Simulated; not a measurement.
## Run report: Ti6Ge5, geometry relaxation (part 1 of 3)

Ti6Ge5 (Ibam, 22 atoms in the cell), computed with DFT, PBE, plane-wave PAW, default files, scalar-relativistic, frozen cores, no spin polarisation.

Its volume is 0.94 times that of the source entry. It belongs to a series of runs on one base structure; here: volume scaled by 0.94, ions relaxed.

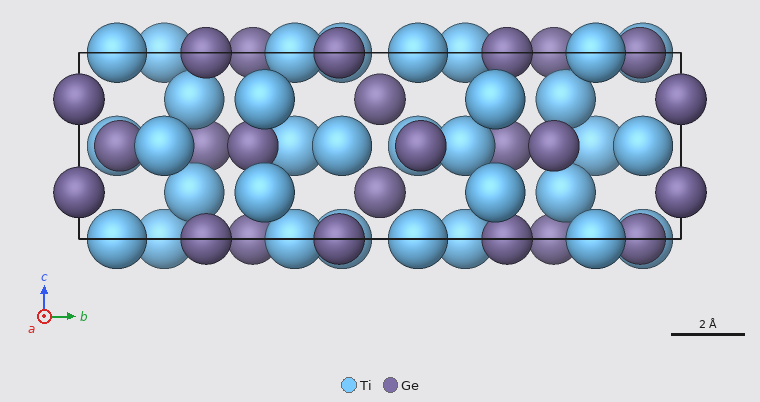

*The starting structure (spheres-only view of the cell 2 times as large as that of the calculation, set on its symmetry axes, along the a axis).*

Summary

- outcome: converged
- space group (tolerance 0.01 Å): Ibam (72)
- electrons treated: 284
- free energy: −72959.9312 eV
- Fermi energy: 15.054 eV
- pressure: 10.21 GPa
- final volume: 330.91 Å³
- field gradient V_zz (10²¹ V/m²): Ti 2.07, Ti 2.07, Ti 2.07, Ti 2.07, Ti −2.48, Ti −2.48, Ti −2.48, Ti −2.48 (the first 8 of 22 sites)
- largest force (length of the vector) at the end, held atoms and coordinates included: 0.005 eV/Å
- final cell: a = 9.507 Å, b = 9.507 Å, c = 9.507 Å, α = 131.62°, β = 58.75°, γ = 148.72°
- hardware: 4 threads of Intel Xeon (Granite Rapids), 64 GiB of memory available, shared host
- wall time: 2.5 min (CPU time 9.8 min)
- peak memory: 4.6 GiB

Notes

Warnings of the run: the SCF threshold is looser than advised for the printed stress. The cell is under a pressure of 10.2 GPa at this level, so it is not at its volume of zero pressure.

The input
```yaml
crystal:
  lattice:
    - [-3.8958139544, 8.2848495145, 2.5630870534]
    - [3.8958139544, -8.2848495145, 2.5630870534]
    - [3.8958139544, 8.2848495145, -2.5630870534]
  atoms:
    - { symbol: Ti, position: [0.141652576, 0.1126398955, 0.2542924714] }
    - { symbol: Ti, position: [0.858347424, 0.8873601045, 0.7457075286] }
    - { symbol: Ti, position: [0.641652576, 0.3873601045, 0.0290126805] }
    - { symbol: Ti, position: [0.358347424, 0.6126398955, 0.9709873195] }
    - { symbol: Ti, position: [0.4368923701, 0.2422657721, 0.6791581422] }
    - { symbol: Ti, position: [0.5631076299, 0.7577342279, 0.3208418578] }
    - { symbol: Ti, position: [0.9368923701, 0.2577342279, 0.194626598] }
    - { symbol: Ti, position: [0.0631076299, 0.7422657721, 0.805373402] }
    - { symbol: Ti, position: [0.0585080922, 0.75, 0.3085080922] }
    - { symbol: Ti, position: [0.4414919078, 0.75, 0.6914919078] }
    - { symbol: Ti, position: [0.9414919078, 0.25, 0.6914919078] }
    - { symbol: Ti, position: [0.5585080922, 0.25, 0.3085080922] }
    - { symbol: Ge, position: [0.2888587183, 0.2991627169, 0.5880214352] }
    - { symbol: Ge, position: [0.7111412817, 0.7008372831, 0.4119785648] }
    - { symbol: Ge, position: [0.7888587183, 0.2008372831, 0.9896960015] }
    - { symbol: Ge, position: [0.2111412817, 0.7991627169, 0.0103039985] }
    - { symbol: Ge, position: [0.0678732608, 0.4025000458, 0.4703733066] }
    - { symbol: Ge, position: [0.9321267392, 0.5974999542, 0.5296266934] }
    - { symbol: Ge, position: [0.5678732608, 0.0974999542, 0.665373215] }
    - { symbol: Ge, position: [0.4321267392, 0.9025000458, 0.334626785] }
    - { symbol: Ge, position: [0.75, 0.75, 0.0] }
    - { symbol: Ge, position: [0.25, 0.25, 0.0] }
kpoints:
  mp_grid: { grid: [8, 8, 8] }
scf:
  occupations: { method: fermi_dirac, width: 0.05 }
hamiltonian:
  xc: pbe
  pseudopotentials: { kind: paw, frozen_core: stored }
output:
  forces: true
  stress: true
  populations: true
  efg: { quadrupole_moments_barn: { Ti: 0.247, Ge: -0.196 } }
  write_density: true
  write_potential: true
  elf: true
  volumetric_format: npy
relax:
  f_tol: 0.02
  max_steps: 60
```

Launch command:
```bash
dft run input.yaml --threads 4 --pin off --max-ram 8192MiB --backend cpu --events-out ev --progress --plain --runs-dir out
```

The program's output
```
Warning: output.stress: scf.convergence.dr2_threshold = 1e-7 eV (the SCF's general default) is looser than the 2.2e-9 eV advised for a printed stress (1e-10 eV for each atom of the cell: 22). What an SCF threshold leaves in a stress goes as its square root, and in the free energy as the threshold itself, and one threshold admits the most on a small cell: of the crystals measured, under no hybrid functional and no lock of the moments, on runs that ended without the residual-converged pass, on stresses that held no estimate of that error, the worst erred by over 100 MPa in a component at 1e-7 eV an atom and by under 5 at 1e-10. Every solve of this run answers to scf.convergence.dr2_threshold, and the tensor of one is reported: a single SCF on the reported geometry and on this run's grids (its basis.xc_grid and basis.ecutrho_ratio typed), with scf.convergence.dr2_threshold at 2.2e-9 eV or tighter, prints it and tightens no other solve. Else set scf.convergence.dr2_threshold to 2.2e-9 eV or tighter. The threshold is an SCF's pass mark: one that does not reach it within its budget of iterations ends unconverged, or closes short of it on a stop that the run arms, and scf.convergence.dr2_threshold's page says what that costs each kind of run
basis.fft_grid_basis auto: the FFT boxes are laid along the combinations [[1, 1, 0], [0, 1, 0], [0, 1, 1]] of the cell's own vectors, 5.126, 9.507 and 7.792 Å long. The dense box has 36×64×54 points. Along the cell's own vectors, as sized, it would have 64×64×64, 2.11 times as many. Of the 8 symmetry operations that the crystal satisfies within crystal.symmetry.tolerance (time reversal apart; of a slab, those that keep its plane) the dense box along the cell's own vectors carries 8, and the one as laid loses 6 of those. basis.fft_grid_basis: typed keeps the cell's own vectors: state it where this run's energies or levels are differenced outside the engine with another run's, or held beside a run that keeps those vectors. Those combinations have planes normal to reciprocal vector 3, as the cell's own vectors have. Each planar average written beside output.write_density, output.write_potential has a row for each plane of the box: 54. The volumetric files lie along those combinations, not along the cell's own vectors: a cube or XSF file states them, and fields.json those of NumPy files.
Engine: dft, x86_64-unknown-linux-gnu
Pseudopotentials: kind: paw
Pseudopotential: Ti, paw, valence charge 12, recommended cutoff 420 eV (normal), Ti.paw
Pseudopotential: Ge, paw, valence charge 14, recommended cutoff 420 eV (normal), Ge.paw
Functional definition: PBE
  parameter kappa = 0.804
  parameter beta = 0.06672455060314922
  exchange = pbe_x(kappa = kappa, mu = beta*pi^2/3)
  correlation = pbe_c(beta = beta)
Crystal: 22 atoms, lattice volume = 330.907 Å³
Basis set: ecut = 420 eV, 6443 PW (Γ), FFT grids on a1+a2, a2, a2+a3, exchange–correlation on 72×128×108 points (8 copies of the dense FFT grid, shifted against one another)
Bands: 171, of which v1, the nominal top of the filled ones, is band 142 counted from 1 (141 counted from 0)
Symmetry: 8 space group operations
Space group: Ibam (ITA 72), of the structure as read, at distance tolerance 6.9e-5 Å
k-points: 95 of 512
Non-local potential: Ti, projectors of the file, l = 0: 3, l = 1: 2, l = 2: 3, l = 3: 1
Non-local potential: Ge, projectors of the file, l = 0: 2, l = 1: 2, l = 2: 3, l = 3: 1
PAW form: soft (Blöchl's): semilocal exchange-correlation on the pseudo side does not see the compensation charge
PAW one-centre angular grid: Ti, 590 points (default); XC on 64 Gauss nodes
PAW one-centre angular grid: Ge, 590 points (default); XC on 64 Gauss nodes
Initial density: superposition of atomic densities (neutral atoms: chi_scale 0, normalization atom), corrected by the library's trained network
Initial wavefunctions: pseudopotential atomic-orbital guess
Functional: x = pbe(κ = 0.804, μ = 0.2195149727645171), c = pbe(β = 0.06672455060314922)
SCF iter   1: F=—  HF=-72959.932783 eV  |F-HF|=—  |Δ(HF+E_count)|=         —  Δρ=4.07e-3  dr2=7.87e-2  ethr=1.77e-3  ⟨swp⟩=5.9  Hψ=62127  notcnv=0  defer=234
preconditioner: auto → Kerker (q_TF=auto, 2.660 Å⁻¹)  [metal: Δε(μ)=0.002 eV  Ē_g=16.175 eV  σ=0.050 eV  W_gap=0.01  n_scr=94 (ndim 8)  ℏωp=28.0 eV  f_vac=0.000  D(μ)=18.86/eV (n_scr^D=184)]
SCF iter   2: F=—  HF=-72959.927828 eV  |F-HF|=—  |Δ(HF+E_count)|=   4.95e-3  Δρ=2.26e-3  dr2=2.61e-2  ethr=2.77e-5  ⟨swp⟩=1.0  Hψ=18715  notcnv=0  defer=347
SCF iter   3: F=—  HF=-72959.926358 eV  |F-HF|=—  |Δ(HF+E_count)|=   1.47e-3  Δρ=3.48e-4  dr2=5.93e-4  ethr=9.19e-6  ⟨swp⟩=2.0  Hψ=18164  notcnv=0  defer=347
SCF iter   4: F=—  HF=-72959.926228 eV  |F-HF|=—  |Δ(HF+E_count)|=   1.30e-4  Δρ=1.08e-4  dr2=4.64e-5  ethr=2.09e-7  ⟨swp⟩=2.0  Hψ=24172  notcnv=0  defer=347
iter 5 did not close the SCF: its close was put off for the readings that it lacked (scf_convergence_deferred on its scf_iter line)
SCF iter   5: F=-72959.926192 eV  HF=-72959.926207 eV  |F-HF|=1.54e-5  |Δ(HF+E_count)|=   2.06e-5  Δρ=4.54e-5  dr2=9.91e-6  ethr=1.63e-8  ⟨swp⟩=2.0  Hψ=24223  notcnv=0  defer=347
SCF iter   6: F=-72959.926201 eV  HF=-72959.926202 eV  |F-HF|=9.03e-7  |Δ(HF+E_count)|=   4.98e-6  Δρ=1.50e-5  dr2=1.40e-6  ethr=3.49e-9  ⟨swp⟩=6.3  Hψ=98384  notcnv=0
SCF 1 converged in 6 iterations: F = -72959.926201 eV  dr2 = 1.40e-6
  greatest PAW one-centre occupation: 0.999 electrons in one spin orbital (limit 2), on the Ti atom at site 7 (counted from 0), in its partial waves of l = 0
relax step   1: F+E_penalty+E_count = -72959.92620110 eV  Δ(F+E_penalty+E_count) = +0.000e0 eV  max|allowed force component| = 1.078e-1 eV/Å  Δτ_max = 0.0000 Å  (6 SCF iters, dr2 threshold 1.00e-5 eV, accepted)
Initial density: handed on by an earlier stage of this run
Initial wavefunctions: those handed on with the density
iter 1 solved again at ethr=9.52e-6 eV; its pass at ethr=3.10e-3 eV (dr2=2.70e-2 eV) is discarded
SCF iter   1: F=—  HF=-72959.933467 eV  |F-HF|=—  |Δ(HF+E_count)|=         —  Δρ=1.32e-3  dr2=2.73e-2  ethr=9.52e-6  ⟨swp⟩=1.0  Hψ=39239  notcnv=0  defer=1015
preconditioner: auto → Kerker (q_TF=auto, 2.660 Å⁻¹)  [metal: Δε(μ)=0.002 eV  Ē_g=16.155 eV  σ=0.050 eV  W_gap=0.01  n_scr=94 (ndim 8)  ℏωp=28.0 eV  f_vac=0.000  D(μ)=18.87/eV (n_scr^D=184)]
SCF iter   2: F=—  HF=-72959.932141 eV  |F-HF|=—  |Δ(HF+E_count)|=   1.33e-3  Δρ=7.77e-4  dr2=1.19e-2  ethr=9.52e-6  ⟨swp⟩=1.0  Hψ=15212  notcnv=0  defer=1015
SCF iter   3: F=—  HF=-72959.930997 eV  |F-HF|=—  |Δ(HF+E_count)|=   1.14e-3  Δρ=1.68e-4  dr2=3.24e-4  ethr=4.18e-6  ⟨swp⟩=2.0  Hψ=17639  notcnv=0  defer=1015
SCF iter   4: F=—  HF=-72959.930990 eV  |F-HF|=—  |Δ(HF+E_count)|=   6.60e-6  Δρ=7.23e-5  dr2=2.89e-5  ethr=1.14e-7  ⟨swp⟩=2.0  Hψ=24235  notcnv=0  defer=1015
SCF iter   5: F=—  HF=-72959.930975 eV  |F-HF|=—  |Δ(HF+E_count)|=   1.53e-5  Δρ=2.83e-5  dr2=4.77e-6  ethr=1.02e-8  ⟨swp⟩=2.0  Hψ=24197  notcnv=0  defer=1015
SCF iter   6: F=-72959.930974 eV  HF=-72959.930974 eV  |F-HF|=1.63e-7  |Δ(HF+E_count)|=   6.68e-7  Δρ=8.60e-6  dr2=2.86e-7  ethr=2.56e-10  ⟨swp⟩=6.0  Hψ=97567  notcnv=0
SCF 2 converged in 6 iterations: F = -72959.930974 eV  dr2 = 2.86e-7
relax step   2: F+E_penalty+E_count = -72959.93097394 eV  Δ(F+E_penalty+E_count) = -4.773e-3 eV  max|allowed force component| = 2.213e-2 eV/Å  Δτ_max = 0.0126 Å  (6 SCF iters, dr2 threshold 7.26e-7 eV, accepted)
SCF iter   1: F=—  HF=-72959.931409 eV  |F-HF|=—  |Δ(HF+E_count)|=         —  Δρ=3.91e-4  dr2=2.71e-3  ethr=3.58e-6  ⟨swp⟩=2.0  Hψ=23093  notcnv=0  defer=1005
preconditioner: auto → Kerker (q_TF=auto, 2.660 Å⁻¹)  [metal: Δε(μ)=0.001 eV  Ē_g=16.163 eV  σ=0.050 eV  W_gap=0.01  n_scr=94 (ndim 8)  ℏωp=28.0 eV  f_vac=0.000  D(μ)=19.08/eV (n_scr^D=186)]
SCF iter   2: F=—  HF=-72959.931294 eV  |F-HF|=—  |Δ(HF+E_count)|=   1.15e-4  Δρ=2.09e-4  dr2=1.00e-3  ethr=9.53e-7  ⟨swp⟩=1.0  Hψ=18715  notcnv=0  defer=1005
SCF iter   3: F=—  HF=-72959.931223 eV  |F-HF|=—  |Δ(HF+E_count)|=   7.04e-5  Δρ=4.22e-5  dr2=3.17e-5  ethr=3.54e-7  ⟨swp⟩=2.0  Hψ=16521  notcnv=0  defer=1005
SCF iter   4: F=—  HF=-72959.931206 eV  |F-HF|=—  |Δ(HF+E_count)|=   1.76e-5  Δρ=1.89e-5  dr2=1.60e-6  ethr=1.12e-8  ⟨swp⟩=2.0  Hψ=24238  notcnv=0  defer=1005
SCF iter   5: F=—  HF=-72959.931204 eV  |F-HF|=—  |Δ(HF+E_count)|=   1.50e-6  Δρ=7.49e-6  dr2=2.84e-7  ethr=5.65e-10  ⟨swp⟩=2.0  Hψ=24201  notcnv=0  defer=1005
SCF iter   6: F=-72959.931204 eV  HF=-72959.931204 eV  |F-HF|=9.98e-9  |Δ(HF+E_count)|=   4.99e-8  Δρ=2.12e-6  dr2=2.04e-8  ethr=3.52e-11  ⟨swp⟩=7.2  Hψ=83100  notcnv=0
SCF 3 converged in 6 iterations: F = -72959.931204 eV  dr2 = 2.04e-8
relax step   3: F+E_penalty+E_count = -72959.93120416 eV  Δ(F+E_penalty+E_count) = -2.302e-4 eV  max|allowed force component| = 4.591e-3 eV/Å  Δτ_max = 0.0023 Å  (6 SCF iters, accepted)
```

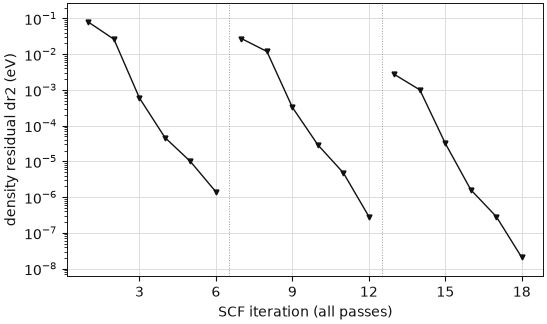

*Convergence of the self-consistent field: density residual dr2 against the SCF iteration. The dotted lines part the SCF passes of the relaxation: geometry steps, rejected trials and re-solves on a re-selected basis.*

The passes take 6, 6 and 6 iterations.

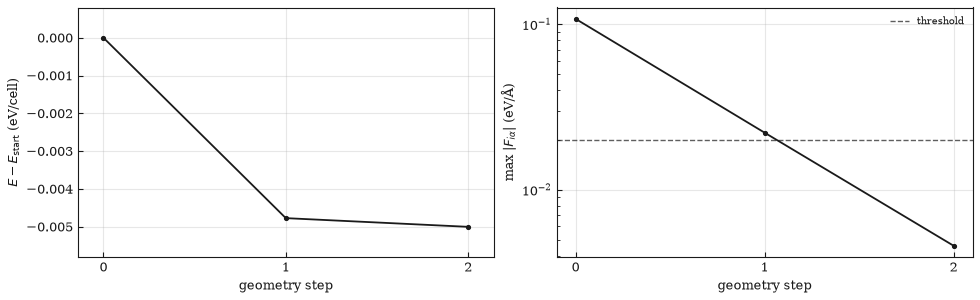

*Progress of the relaxation, step by step (the first geometry is step 0 here and step 1 in the log).*

The largest moves, 0.011 Å, are those of Ge13, Ge14, Ge15 and Ge16. By element the largest moves are Ge 0.011 Å, Ti 0.010 Å. The lattice vectors keep their values. Among the contacts that change: Ge17–Ge18 2.714 → 2.696 Å, Ti1–Ge13 2.839 → 2.825 Å, Ti1–Ge16 2.700 → 2.709 Å, Ti10–Ge17 2.533 → 2.540 Å. The space group stays Ibam (No. 72). After 2 geometry steps the energy has fallen by 5.0 meV per cell of the calculation. The largest force component goes from 0.11 to 0.0046 eV/Å. (Atoms are counted from 1 in the order of the input.)

```
NSCF: frozen V_eff on 95 k-points
the band table was solved once a step of the walk had ended and its energy, with any forces and stress, was formed, with the checks that follow a solve (58517 applications of the Hamiltonian). They found nothing against the state; the energy, forces and stress were not computed again (output.eigenvalues in the input reference)
SCF converged after 6 iterations
Free energy (F): -72959.931204 eV
Harris-Foulkes:  -72959.931204 eV  (|F-HF|=9.98e-9)
Internal energy: -72959.780475 eV  (E = F + TS)
E sigma→0 (E₀):  -72959.855840 eV
Entropy (-TS):   -0.150729 eV (-6.851 meV/atom)
Fermi energy:    15.054280 eV
--- Per-component energies (eV) ---
  E_band       = -2200.393657
  E_kinetic    = 4440.506302
  E_local      = -28856.312176  (includes V_loc(G=0)·N_el)
  E_nonlocal   = 4289.755671
  E_hartree    = 12634.445213
  E_xc         = -1956.410981
  E_vxc        = -2152.023798  (∫ρ·V_xc dr)
  E_paw        = -32776.986731  (= ΣΔE_a)
  E_vpaw       = -5191.216112  (= ΣTr[D̂ρ^β])
  E_aug_tail   = 0.004609  (compensation charges beyond the density's cutoff)
  E_ewald      = -30734.782382
  E_smearing   = -0.150729  (= −TS)
  E_closure    = 0.000000  (closes the sum)
  Σ components = -72959.931204   (vs F -72959.931204, Δ=0.00e0)
--- Forces (eV/Å), atoms counted from 1 ---
  atom   1  Ti    -0.00459116     0.00260855     0.00000000
  atom   2  Ti     0.00459116    -0.00260855     0.00000000
  atom   3  Ti     0.00459116     0.00260855     0.00000000
  atom   4  Ti    -0.00459116    -0.00260855     0.00000000
  atom   5  Ti     0.00347589     0.00022039     0.00000000
  atom   6  Ti    -0.00347589    -0.00022039     0.00000000
  atom   7  Ti    -0.00347589     0.00022039     0.00000000
  atom   8  Ti     0.00347589    -0.00022039     0.00000000
  atom   9  Ti     0.00000000    -0.00066117     0.00000000
  atom  10  Ti     0.00000000     0.00066117    -0.00000000
  atom  11  Ti     0.00000000     0.00066117     0.00000000
  atom  12  Ti     0.00000000    -0.00066117    -0.00000000
  atom  13  Ge     0.00106877    -0.00001528    -0.00000000
  atom  14  Ge    -0.00106877     0.00001528     0.00000000
  atom  15  Ge    -0.00106877    -0.00001528     0.00000000
  atom  16  Ge     0.00106877     0.00001528     0.00000000
  atom  17  Ge     0.00398313     0.00171408     0.00000000
  atom  18  Ge    -0.00398313    -0.00171408     0.00000000
  atom  19  Ge    -0.00398313     0.00171408     0.00000000
  atom  20  Ge     0.00398313    -0.00171408     0.00000000
  atom  21  Ge     0.00000000     0.00000000     0.00000000
  atom  22  Ge     0.00000000     0.00000000     0.00000000
  max |Σ_I F_I| component: 2.17e-18 eV/Å
--- Stress (GPa, compression-positive) ---
       10.452386       0.000000       0.000000
        0.000000      11.188841       0.000000
        0.000000       0.000000       8.980513
  P = ⅓ Tr σ = 10.2072 GPa (102.072 kbar)
```
